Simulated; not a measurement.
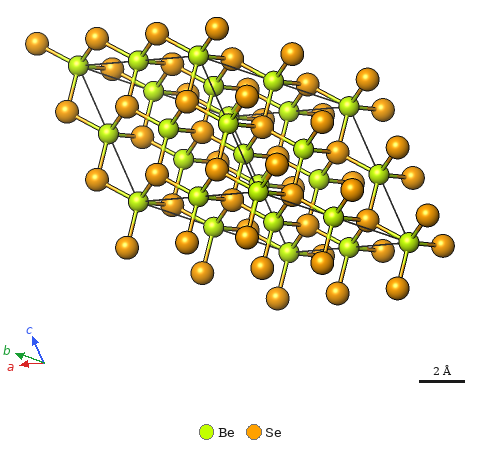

Starting frame of a dynamics run of a 16-atom cell of BeSe (built on the zincblende type). The picture is a ball-and-stick view of the reduced simulation cell, seen from a free direction. Bonds to atoms that aren't drawn are left out. Lengths and directions refer to the drawn axes.

Method: DFT, PBEsol, plane waves, PAW.

Input
```yaml
crystal:
  lattice:
    - [0.0, 5.1620707526, 5.1620707526]
    - [5.1620707526, 0.0, 5.1620707526]
    - [5.1620707526, 5.1620707526, 0.0]
  atoms:
    - { symbol: Be, position: [0.0, 0.0, 0.0] }
    - { symbol: Se, position: [0.125, 0.125, 0.125] }
    - { symbol: Be, position: [0.0, 0.0, 0.5] }
    - { symbol: Se, position: [0.125, 0.125, 0.625] }
    - { symbol: Be, position: [0.0, 0.5, 0.0] }
    - { symbol: Se, position: [0.125, 0.625, 0.125] }
    - { symbol: Be, position: [0.0, 0.5, 0.5] }
    - { symbol: Se, position: [0.125, 0.625, 0.625] }
    - { symbol: Be, position: [0.5, 0.0, 0.0] }
    - { symbol: Se, position: [0.625, 0.125, 0.125] }
    - { symbol: Be, position: [0.5, 0.0, 0.5] }
    - { symbol: Se, position: [0.625, 0.125, 0.625] }
    - { symbol: Be, position: [0.5, 0.5, 0.0] }
    - { symbol: Se, position: [0.625, 0.625, 0.125] }
    - { symbol: Be, position: [0.5, 0.5, 0.5] }
    - { symbol: Se, position: [0.625, 0.625, 0.625] }
kpoints:
  mp_grid: { grid: [2, 2, 2] }
hamiltonian:
  xc: pbesol
scf:
  occupations: { method: fermi_dirac, width: 0.146 }
md:
  ensemble: nve
  temperature: 1700
  timestep: 1.0
  n_steps: 30
  initial_velocities: maxwell_boltzmann
  seed: 5340
```

Run as
```bash
dft run input.yaml --threads 4 --pin off --max-ram 3686MiB --backend cpu --events-out ev --progress --plain --runs-dir out
```

> What does the trajectory do?

The mean temperature in the second half is 922 K (standard deviation 136 K). The first frame carries almost no forces, so kinetic energy first flows into potential energy: the temperature drops from 1700 to 753 K within 17 fs, and without a thermostat its mean stays below the start. The potential energy still changes at the end, so equilibrium isn't shown. The potential energy in the second half lies on average 94.5 meV per atom above the first frame. In the second half of the run the atoms are, in the root-mean-square, this far from where they began (common drift taken out): Be 0.21 Å, Se 0.15 Å. The run lasts only 30 fs, too short to tell vibration from diffusion.

Along the run (each row but the first and the last is the mean over the interval that it begins):

```json
{"time (fs)": "0.0", "potential energy (meV/atom)": "0.0", "T (K)": "1700"}
{"time (fs)": "3.0", "potential energy (meV/atom)": "17.4", "T (K)": "1557"}
{"time (fs)": "6.0", "potential energy (meV/atom)": "46.6", "T (K)": "1317"}
{"time (fs)": "9.0", "potential energy (meV/atom)": "79.2", "T (K)": "1048"}
{"time (fs)": "12.0", "potential energy (meV/atom)": "104.0", "T (K)": "843"}
{"time (fs)": "15.0", "potential energy (meV/atom)": "114.4", "T (K)": "758"}
{"time (fs)": "18.0", "potential energy (meV/atom)": "110.5", "T (K)": "790"}
{"time (fs)": "21.0", "potential energy (meV/atom)": "98.1", "T (K)": "892"}
{"time (fs)": "24.0", "potential energy (meV/atom)": "84.0", "T (K)": "1008"}
{"time (fs)": "27.0", "potential energy (meV/atom)": "73.6", "T (K)": "1094"}
{"time (fs)": "30.0", "potential energy (meV/atom)": "70.2", "T (K)": "1121"}
```

The paths of the atoms, magnified 2 times:

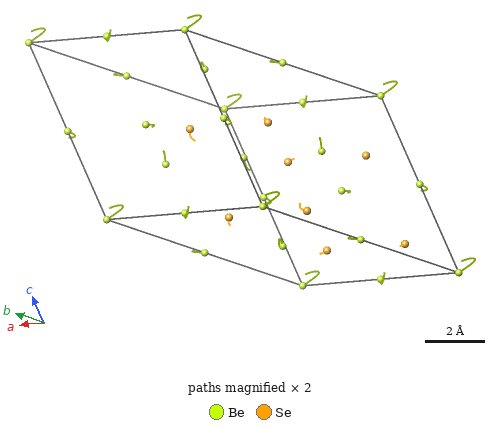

Run time: the PBEsol dynamics run behind this (16 atoms in its input) took 53 s on 4 threads of Arm Neoverse V1, with a peak memory of 1 GiB. The host was shared, so the time is rough. The program was a development build.
